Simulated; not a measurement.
# Geometry relaxation of C (part 2 of 2)

The same run, continued: C (4 atoms in the cell); DFT, HSE06, plane waves, PAW, no spin polarisation; cutoff 420 eV, 9×9×4 k-mesh, Fermi–Dirac smearing of 0.02 eV. The structure was built on a prototype by a generator. The geometry comes from this level: r2SCAN.

Geometry of the input (Å; fractional positions):
```
2.5032  0.0000  0.0000
-1.2516  2.1678  0.0000
0.0000  0.0000  4.1689
C  0.3333  0.6667  0.0002
C  0.6667  0.3333  0.5002
C  0.3333  0.6667  0.3748
C  0.6667  0.3333  0.8748
```

What the program printed, continued
```
relax step   5: F+E_penalty+E_count = -1003.43045872 eV  Δ(F+E_penalty+E_count) = +1.344e-5 eV  max|allowed force component| = 1.097e-3 eV/Å  Δτ_max = 0.0001 Å  P = -0.005 GPa  Ω = 22.347 Å³  energy of the carried Pulay correction = +1.466e-3 eV  (7 SCF iters, accepted)
Exchange kernel: α = 0.2500, screened, ω = 0.2079 Å⁻¹, Wigner–Seitz truncation, v(0) = 1043.4824 eV·Å³, q-mesh 9×9×4, nearest image of the exchange supercell L = 16.60 Å, pair-density grid 15×15×24, without the augmentation charges, whose exchange is taken in its separable form by FFT convolution over the k-point mesh (sized by the pseudopotential files, 15×15×30 at the most), smooth part of the exact exchange by density-matrix convolution
Frozen-core exchange: fock
preconditioner: auto → none  [insulator: Δε(μ)=4.666 eV  Ē_g=20.202 eV  σ=0.020 eV  W_gap=1.00  n_scr=2 (ndim 8)  ℏωp=31.4 eV  f_vac=0.000  D(μ)=0.00/eV (n_scr^D=0)]
SCF 14 converged in 5 iterations: F = -1003.429075 eV  dr2 = 1.52e-11
  Residual-converged pass: ⟨swp⟩=2.4  Hψ=745  notcnv=0  max |occ|·‖R‖ = 1.3e-7 eV (tolerance 1.3e-7 eV)  dr2=1.52e-11  dr2_onsite=8.50e-14  max |Δocc| = 0.0e0
hybrid outer 1: dexx = +7.587e-8 eV, tail = 4.15e-10 eV
Exchange kernel: α = 0.2500, screened, ω = 0.2079 Å⁻¹, Wigner–Seitz truncation, v(0) = 1043.4824 eV·Å³, q-mesh 9×9×4, nearest image of the exchange supercell L = 16.60 Å, pair-density grid 15×15×24, without the augmentation charges, whose exchange is taken in its separable form by FFT convolution over the k-point mesh (sized by the pseudopotential files, 15×15×30 at the most), smooth part of the exact exchange by density-matrix convolution
Frozen-core exchange: fock
preconditioner: auto → none  [insulator: Δε(μ)=4.333 eV  Ē_g=19.476 eV  σ=0.020 eV  W_gap=1.00  n_scr=2 (ndim 8)  ℏωp=31.4 eV  f_vac=0.000  D(μ)=0.00/eV (n_scr^D=0)]
SCF 15 converged in 2 iterations: F = -1003.429075 eV  dr2 = 1.41e-12
  Residual-converged pass: ⟨swp⟩=3.0  Hψ=868  notcnv=0  max |occ|·‖R‖ = 1.3e-7 eV (tolerance 1.3e-7 eV)  dr2=1.47e-12  dr2_onsite=6.17e-14  max |Δocc| = 0.0e0
hybrid outer 2: dexx = +8.569e-12 eV, tail = 3.11e-12 eV, Δε = 5.95e-6 eV (about 5.03e-7 eV left of the loop's levels), ΔF = 5.33e-6 eV/Å (tail 4.04e-6)
relax step   6: F+E_penalty+E_count = -1003.42907483 eV  Δ(F+E_penalty+E_count) = +1.384e-3 eV  max|allowed force component| = 1.455e-3 eV/Å  Δτ_max = 0.0000 Å  P = -0.113 GPa  Ω = 22.347 Å³  stress off target by 1.26e-1 GPa  SCF on the basis re-selected at this cell (its energy is not comparable with the rows above)  (7 SCF iters)
basis re-selected at this cell: Δ(F+E_penalty+E_count) = +1.384e-3 eV, ΔP = -0.108 GPa vs the last step (what re-selecting the basis moved, of the pressure what is left beyond the Pulay correction that the steps carried, after the strain that the cell walked since its last selection, with what the two solves' SCF thresholds leave and, on support functions, any second-order correction that the steps lacked; it is no measure of the basis error at this ecutwfc). This SCF's stress stands 1.26e-1 GPa from its target on what of the cell is left free (relax.cell.stress_tol is 5.00e-2 GPa) and its largest allowed force component is 1.45e-3 eV/Å (relax.f_tol is 5.00e-3 eV/Å): not within both, so this SCF does not close the relaxation
Crystal: 4 atoms, lattice volume = 22.341 Å³
Exchange kernel: α = 0.2500, screened, ω = 0.2079 Å⁻¹, Wigner–Seitz truncation, v(0) = 1043.4806 eV·Å³, q-mesh 9×9×4, nearest image of the exchange supercell L = 16.60 Å, pair-density grid 15×15×24, without the augmentation charges, whose exchange is taken in its separable form by FFT convolution over the k-point mesh (sized by the pseudopotential files, 15×15×30 at the most), smooth part of the exact exchange by density-matrix convolution
Frozen-core exchange: fock
preconditioner: auto → none  [insulator: Δε(μ)=4.333 eV  Ē_g=19.478 eV  σ=0.020 eV  W_gap=1.00  n_scr=2 (ndim 8)  ℏωp=31.4 eV  f_vac=0.000  D(μ)=0.00/eV (n_scr^D=0)]
SCF 16 converged in 6 iterations: F = -1003.429105 eV  dr2 = 9.21e-12
  Residual-converged pass: ⟨swp⟩=2.6  Hψ=761  notcnv=0  max |occ|·‖R‖ = 1.3e-7 eV (tolerance 1.3e-7 eV)  dr2=9.21e-12  dr2_onsite=2.22e-14  max |Δocc| = 0.0e0
hybrid outer 1: dexx = +3.108e-7 eV, tail = 1.58e-9 eV
Exchange kernel: α = 0.2500, screened, ω = 0.2079 Å⁻¹, Wigner–Seitz truncation, v(0) = 1043.4806 eV·Å³, q-mesh 9×9×4, nearest image of the exchange supercell L = 16.60 Å, pair-density grid 15×15×24, without the augmentation charges, whose exchange is taken in its separable form by FFT convolution over the k-point mesh (sized by the pseudopotential files, 15×15×30 at the most), smooth part of the exact exchange by density-matrix convolution
Frozen-core exchange: fock
preconditioner: auto → none  [insulator: Δε(μ)=4.332 eV  Ē_g=19.477 eV  σ=0.020 eV  W_gap=1.00  n_scr=2 (ndim 8)  ℏωp=31.4 eV  f_vac=0.000  D(μ)=0.00/eV (n_scr^D=0)]
SCF 17 converged in 2 iterations: F = -1003.429105 eV  dr2 = 5.67e-12
  Residual-converged pass: ⟨swp⟩=3.0  Hψ=872  notcnv=0  max |occ|·‖R‖ = 1.3e-7 eV (tolerance 1.3e-7 eV)  dr2=5.69e-12  dr2_onsite=5.34e-13  max |Δocc| = 0.0e0
hybrid outer 2: dexx = +2.554e-11 eV, tail = 1.31e-11 eV, Δε = 1.50e-5 eV (about 1.37e-6 eV left of the loop's levels), ΔF = 2.60e-5 eV/Å (tail 9.48e-6)
relax step   7: F+E_penalty+E_count = -1003.42910466 eV  Δ(F+E_penalty+E_count) = -2.982e-5 eV  max|allowed force component| = 1.036e-4 eV/Å  Δτ_max = 0.0000 Å  P = -0.001 GPa  Ω = 22.341 Å³  energy of the carried Pulay correction = +2.781e-5 eV  (8 SCF iters, accepted)
Exchange kernel: α = 0.2500, screened, ω = 0.2079 Å⁻¹, Wigner–Seitz truncation, v(0) = 1043.4806 eV·Å³, q-mesh 9×9×4, nearest image of the exchange supercell L = 16.60 Å, pair-density grid 15×15×24, without the augmentation charges, whose exchange is taken in its separable form by FFT convolution over the k-point mesh (sized by the pseudopotential files, 15×15×30 at the most), smooth part of the exact exchange by density-matrix convolution
Frozen-core exchange: fock
preconditioner: auto → none  [insulator: Δε(μ)=4.970 eV  Ē_g=20.173 eV  σ=0.020 eV  W_gap=1.00  n_scr=2 (ndim 8)  ℏωp=31.4 eV  f_vac=0.000  D(μ)=0.00/eV (n_scr^D=0)]
SCF 18 converged in 3 iterations: F = -1003.429070 eV  dr2 = 7.34e-12
  Residual-converged pass: ⟨swp⟩=2.5  Hψ=759  notcnv=0  max |occ|·‖R‖ = 1.3e-7 eV (tolerance 1.3e-7 eV)  dr2=7.35e-12  dr2_onsite=6.48e-15  max |Δocc| = 0.0e0
hybrid outer 1: dexx = +4.555e-10 eV, tail = 4.25e-10 eV
Exchange kernel: α = 0.2500, screened, ω = 0.2079 Å⁻¹, Wigner–Seitz truncation, v(0) = 1043.4806 eV·Å³, q-mesh 9×9×4, nearest image of the exchange supercell L = 16.60 Å, pair-density grid 15×15×24, without the augmentation charges, whose exchange is taken in its separable form by FFT convolution over the k-point mesh (sized by the pseudopotential files, 15×15×30 at the most), smooth part of the exact exchange by density-matrix convolution
Frozen-core exchange: fock
SCF iter   1: F=—  HF=-1003.429070 eV  |F-HF|=—  |Δ(HF+E_count)|=         —  Δρ=1.08e-7  dr2=1.05e-12  ethr=2.50e-12  ⟨swp⟩=11.5  Hψ=1877  notcnv=0
preconditioner: auto → none  [insulator: Δε(μ)=4.332 eV  Ē_g=19.484 eV  σ=0.020 eV  W_gap=1.00  n_scr=2 (ndim 8)  ℏωp=31.4 eV  f_vac=0.000  D(μ)=0.00/eV (n_scr^D=0)]
SCF iter   2: F=-1003.429070 eV  HF=-1003.429070 eV  |F-HF|=4.55e-13  |Δ(HF+E_count)|=    0.00e0  Δρ=5.73e-8  dr2=1.87e-13  ethr=1.00e-12  ⟨swp⟩=2.0  Hψ=720  notcnv=0
SCF 19 converged in 2 iterations: F = -1003.429070 eV  dr2 = 1.87e-13
  Residual-converged pass: ⟨swp⟩=2.0  Hψ=711  notcnv=0  max |occ|·‖R‖ = 1.3e-7 eV (tolerance 1.3e-7 eV)  dr2=1.85e-13  dr2_onsite=2.27e-15  max |Δocc| = 0.0e0
hybrid outer 2: dexx = +5.400e-13 eV, tail = 3.81e-13 eV, Δε = 5.54e-6 eV (about 1.38e-6 eV left of the loop's levels), ΔF = 9.69e-7 eV/Å (tail 9.27e-6)
relax step   8: F+E_penalty+E_count = -1003.42906977 eV  Δ(F+E_penalty+E_count) = +3.489e-5 eV  max|allowed force component| = 8.639e-5 eV/Å  Δτ_max = 0.0000 Å  P = -0.003 GPa  Ω = 22.341 Å³  stress off target by 2.94e-3 GPa  SCF on the basis re-selected at this cell (its energy is not comparable with the rows above)  (5 SCF iters)
```

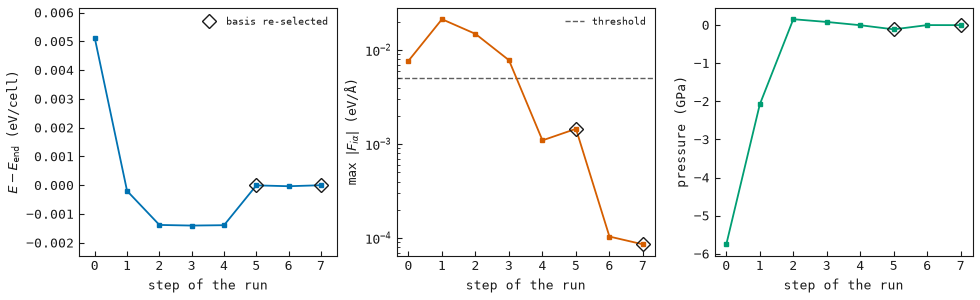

Figure 1. Progress of the relaxation, step by step (the first geometry is step 0 here and step 1 in the log). No atom moves by more than 0.005 Å relative to the cell. The volume changes by −1.2 %, with a = b 2.503 → 2.493 Å (−0.4 %), c 4.169 → 4.150 Å (−0.5 %). Among the contacts that change: C1–C3 1.561 → 1.554 Å, C1–C4 1.537 → 1.531 Å. The space group stays P6_3/mmc (No. 194). The energy falls by 5.2 meV per cell of the calculation in 5 geometry steps. The largest force component goes from 0.0077 to under 0.0001 eV/Å. The pressure goes from −5.75 to 0.00 GPa. 1 further SCF at an unchanged geometry re-selected the plane-wave basis for the new cell. The energy change given includes the shifts at the re-selections in mid-walk, which come without any move. A last SCF at the same geometry on a re-selected plane-wave basis shifts the energy by +0.0 meV per cell of the calculation. (Atoms are counted from 1 in the order of the input.)

```
basis re-selected at this cell: Δ(F+E_penalty+E_count) = +3.489e-5 eV, ΔP = -0.001 GPa vs the last step (what re-selecting the basis moved, of the pressure what is left beyond the Pulay correction that the steps carried, after the strain that the cell walked since its last selection, with what the two solves' SCF thresholds leave and, on support functions, any second-order correction that the steps lacked; it is no measure of the basis error at this ecutwfc). This SCF's stress stands 2.94e-3 GPa from its target on what of the cell is left free (relax.cell.stress_tol is 5.00e-2 GPa) and its largest allowed force component is 8.64e-5 eV/Å (relax.f_tol is 5.00e-3 eV/Å): within both
hybrid SCF converged: 2 outer / 5 inner (+0 warm-up), last move |dexx| = 5.40e-13 eV, tail = 3.81e-13 eV
Stability not checked: this state was not tested for a lower state beside it, because the functional holds exact exchange (a hybrid, or Hartree-Fock), whose exchange loop this test does not read (fock_operator; see scf.lower_state_search)
Free energy (F): -1003.429070 eV
Frozen-core exchange: fock
Harris-Foulkes:  -1003.429070 eV  (|F-HF|=4.55e-13)
Internal energy: -1003.429070 eV  (E = F + TS)
E sigma→0 (E₀):  -1003.429070 eV
Fermi energy:    15.452235 eV
--- Per-component energies (eV) ---
  E_band       = 48.520093
  E_kinetic    = 370.281030
  E_local      = -240.975883  (includes V_loc(G=0)·N_el)
  E_nonlocal   = 104.951589
  E_hartree    = 53.391853
  E_xc         = -158.318574
  E_vxc        = -194.559438  (∫ρ·V_xc dr)
  E_exx        = -36.763376  (= α·E_x^exact, valence–valence)
  E_paw        = -397.367496  (= ΣΔE_a)
  E_vpaw       = -24.434188  (= ΣTr[D̂ρ^β])
  E_aug_tail   = 0.000032  (compensation charges beyond the density's cutoff)
  E_ewald      = -698.559371
  E_core_change = -0.068873  (= ΣΔE_core)
  E_smearing   = -0.000000  (= −TS)
  E_closure    = -0.000000  (closes the sum)
  Σ components = -1003.429070   (vs F -1003.429070, Δ=0.00e0)
--- Forces (eV/Å), atoms counted from 1 ---
  atom   1  C     -0.00000000    -0.00000000     0.00008639
  atom   2  C      0.00000000     0.00000000     0.00008639
  atom   3  C     -0.00000000    -0.00000000    -0.00008639
  atom   4  C      0.00000000     0.00000000    -0.00008639
  max |Σ_I F_I| component: 3.01e-17 eV/Å
--- Stress (GPa, compression-positive) ---
       -0.002579      -0.000000      -0.000000
       -0.000000      -0.002579       0.000000
       -0.000000       0.000000      -0.002944
  P = ⅓ Tr σ = -0.0027 GPa (-0.027 kbar)
--- Band table (eV; the first three rows and the last of 36) ---
  k-point 0: bands = ["-10.7975", "-4.7107", "-1.8510", "9.8751", "9.8751", "12.7887", "13.2860", "13.2860", "19.6377", "19.6377"]
  k-point 1: bands = ["-10.3368", "-6.7675", "1.0117", "10.1714", "10.2383", "10.2383", "12.5619", "12.5619", "20.4352", "20.4352"]
  k-point 2: bands = ["-8.9680", "-8.9680", "5.5168", "5.5168", "11.2472", "11.2472", "11.2472", "11.2472", "22.1080", "22.1080"]
  k-point 35: bands = ["-1.8337", "-1.8337", "-0.5788", "-0.5788", "2.7964", "2.7964", "8.5342", "8.5342", "22.2401", "22.2401"]
  guard bands above this table: 2 of the run's 12 bands. The solve was not asked for them (output.publish_guard_bands: true or output.eigenvalues: true publishes all)
--- Relaxed structure (6 steps of the walk, 6 accepted, 2 SCFs on fresh bases) ---
  F+E_penalty+E_count = -1003.42906977 eV   max|allowed force component| = 8.639e-5 eV/Å   (the final SCF, on the basis selected at the relaxed cell)
  cell:  # Å, volume = 22.3415 Å³
    - [2.493403102191978, 2.8754612658588842e-11, 0.0]
    - [-1.2467015511208912, 2.159350428358802, 0.0]
    - [0.0, 0.0, 4.149501689944413]
  atoms:
    - { symbol: C, position: [0.3333333333333333, 0.6666666666666665, 0.00025024863702858137] }
    - { symbol: C, position: [0.6666666666666667, 0.33333333333333326, 0.5002502486370287] }
    - { symbol: C, position: [0.3333333333333333, 0.6666666666666665, 0.3747497513629715] }
    - { symbol: C, position: [0.6666666666666667, 0.33333333333333326, 0.8747497513629714] }
```

Trajectory as extended XYZ (Å, eV, eV/Å), 8 frames, from step=1 to step=8
```
4
Lattice="2.5032 0.0000 0.0000 -1.2516 2.1678 0.0000 0.0000 0.0000 4.1689" Properties=species:S:1:pos:R:3:forces:R:3 step=1 energy=-1003.42395 pressure_GPa=-5.75
C     0.0000    1.4452    0.0010    0.0000   0.0000  -0.0077
C     1.2516    0.7226    2.0854    0.0000   0.0000  -0.0077
C     0.0000    1.4452    1.5624    0.0000   0.0000   0.0077
C     1.2516    0.7226    3.6468    0.0000   0.0000   0.0077
4
Lattice="2.4976 0.0000 0.0000 -1.2488 2.1630 0.0000 0.0000 0.0000 4.1549" Properties=species:S:1:pos:R:3:forces:R:3 step=2 energy=-1003.42927 pressure_GPa=-2.08
C     0.0000    1.4420    0.0007    0.0000   0.0000   0.0213
C     1.2488    0.7210    2.0781    0.0000   0.0000   0.0213
C     0.0000    1.4420    1.5574    0.0000   0.0000  -0.0213
C     1.2488    0.7210    3.6348    0.0000   0.0000  -0.0213
4
Lattice="2.4927 0.0000 0.0000 -1.2463 2.1587 0.0000 0.0000 0.0000 4.1514" Properties=species:S:1:pos:R:3:forces:R:3 step=3 energy=-1003.43045 pressure_GPa=0.15
C     0.0000    1.4391    0.0012    0.0000   0.0000  -0.0149
C     1.2463    0.7196    2.0770    0.0000   0.0000  -0.0149
C     0.0000    1.4391    1.5555    0.0000   0.0000   0.0149
C     1.2463    0.7196    3.6313    0.0000   0.0000   0.0149
4
Lattice="2.4937 0.0000 0.0000 -1.2469 2.1596 0.0000 0.0000 0.0000 4.1488" Properties=species:S:1:pos:R:3:forces:R:3 step=4 energy=-1003.43047 pressure_GPa=0.08
C     0.0000    1.4397    0.0009    0.0000   0.0000   0.0078
C     1.2469    0.7199    2.0753    0.0000   0.0000   0.0078
C     0.0000    1.4397    1.5549    0.0000   0.0000  -0.0078
C     1.2469    0.7199    3.6292    0.0000   0.0000  -0.0078
4
Lattice="2.4936 0.0000 0.0000 -1.2468 2.1595 0.0000 0.0000 0.0000 4.1497" Properties=species:S:1:pos:R:3:forces:R:3 step=5 energy=-1003.43046 pressure_GPa=-0.00
C     0.0000    1.4397    0.0010    0.0000   0.0000   0.0011
C     1.2468    0.7198    2.0759    0.0000   0.0000   0.0011
C     0.0000    1.4397    1.5551    0.0000   0.0000  -0.0011
C     1.2468    0.7198    3.6300    0.0000   0.0000  -0.0011
4
Lattice="2.4936 0.0000 0.0000 -1.2468 2.1595 0.0000 0.0000 0.0000 4.1497" Properties=species:S:1:pos:R:3:forces:R:3 step=6 energy=-1003.42908 pressure_GPa=-0.11
C     0.0000    1.4397    0.0010    0.0000   0.0000   0.0015
C     1.2468    0.7198    2.0759    0.0000   0.0000   0.0015
C     0.0000    1.4397    1.5551    0.0000   0.0000  -0.0015
C     1.2468    0.7198    3.6300    0.0000   0.0000  -0.0015
4
Lattice="2.4934 0.0000 0.0000 -1.2467 2.1593 0.0000 0.0000 0.0000 4.1495" Properties=species:S:1:pos:R:3:forces:R:3 step=7 energy=-1003.42911 pressure_GPa=-0.00
C     0.0000    1.4396    0.0010    0.0000   0.0000   0.0001
C     1.2467    0.7198    2.0758    0.0000   0.0000   0.0001
C     0.0000    1.4396    1.5550    0.0000   0.0000  -0.0001
C     1.2467    0.7198    3.6298    0.0000   0.0000  -0.0001
4
Lattice="2.4934 0.0000 0.0000 -1.2467 2.1593 0.0000 0.0000 0.0000 4.1495" Properties=species:S:1:pos:R:3:forces:R:3 step=8 energy=-1003.42907 pressure_GPa=-0.00
C     0.0000    1.4396    0.0010    0.0000   0.0000   0.0001
C     1.2467    0.7198    2.0758    0.0000   0.0000   0.0001
C     0.0000    1.4396    1.5550    0.0000   0.0000  -0.0001
C     1.2467    0.7198    3.6298    0.0000   0.0000  -0.0001
```

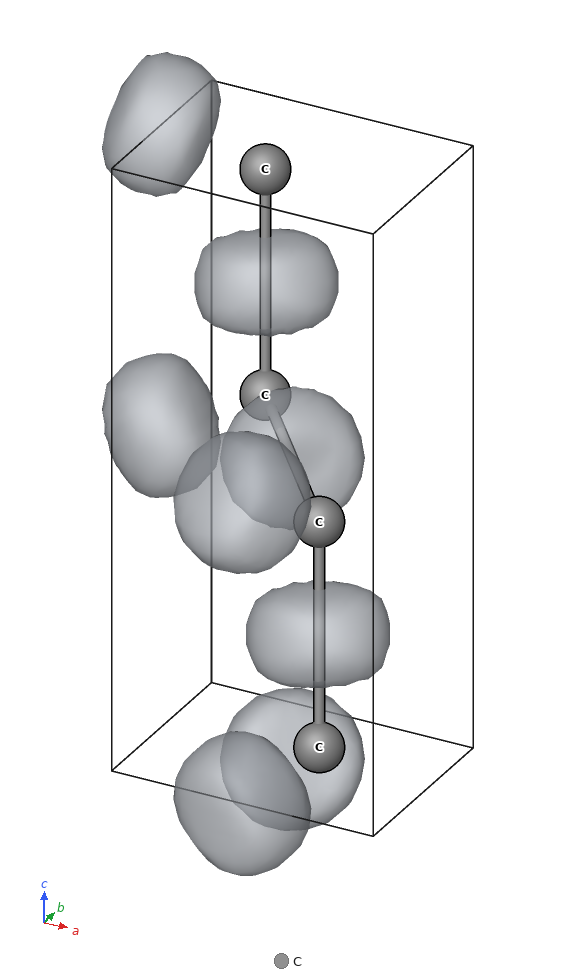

Figure 2. Isosurface of the electron localisation function at 0.75 (grey), seen slightly off an axis. Only the valence region is drawn (cores and ρ < 0.01 e/Å³ removed). Sticks mark near contacts. The outline is the cell set on symmetry axes. Values along some short contacts: In a PAW calculation such maps are meaningful between the atoms, not at the nuclei.

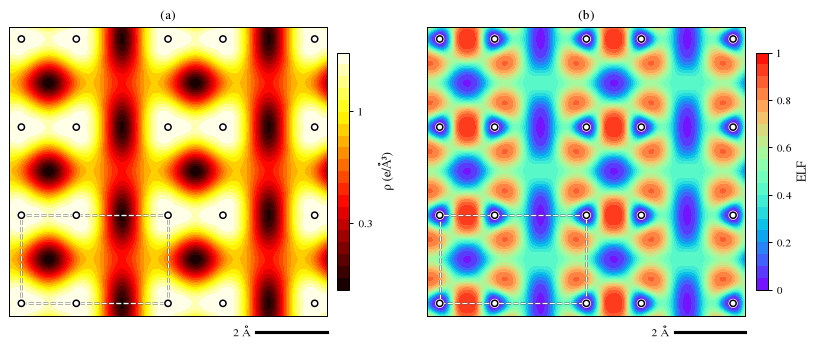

Figure 3. (a) valence charge density (pseudo); (b) ELF on the (11̄0) plane of the conventional cell. Circles mark the nuclei in the plane (C). The section cuts through C sites. Away from the nuclei the density in this plane falls to 0.15 e/Å³ at its lowest.

The HSE06 relaxation behind this (4 atoms in its input) took 2 min of wall time on 2 threads (processor not recorded). Command: `dft run input.yaml --threads 2 --pin off --max-ram 2211MiB --backend cpu --events-out ev --progress --plain --runs-dir out`. The program was a development build.
